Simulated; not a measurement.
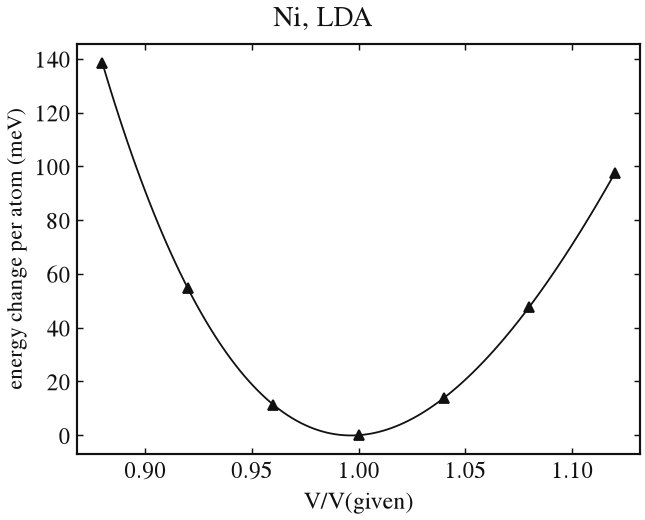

The plot gives the computed energy change per atom against V/V(given) for Ni, space group Im-3m (No. 229).

Starting cell:
```
CELL_PARAMETERS angstrom
-1.36026 1.36026 1.36026
1.36026 -1.36026 1.36026
1.36026 1.36026 -1.36026
ATOMIC_POSITIONS crystal
Ni 0.00000 0.00000 0.00000
```

How it was computed, with an electronic-structure code: plane-wave DFT, scalar-relativistic PAW made under PBE with cores redone for the functional, no dispersion; the given relaxed cell is scaled uniformly, energy at zero smearing counts from the unscaled cell, pressure at the given Fermi-Dirac smearing is positive in compression. Level: LDA, no spin polarisation.

- wave cutoff: 420 eV
- smearing width: 0.1 eV
- k mesh: 18×18×18

V(given) is 10.07 Å³/atom.

From this curve and the settings, what does the calculation give for the pressure at the same points?

The pressure falls from 43.46 GPa at V/V(given) 0.88 to −21.63 GPa at 1.12, and changes sign near 1.00.

```
V/V(given)  pressure (GPa)
      0.88           43.46
      0.92           25.45
      0.96           11.19
      1.00           -0.10
      1.04           -9.03
      1.08          -16.08
      1.12          -21.63
```

Keep in mind: held non-magnetic: a magnetic state may lie lower.

Timing: 7 timed runs behind this needed 0.84 to 1.2 s of wall time each (median 0.88 s), on 2 threads of Arm Neoverse V2. The hosts were shared with other jobs. The program was a development build.
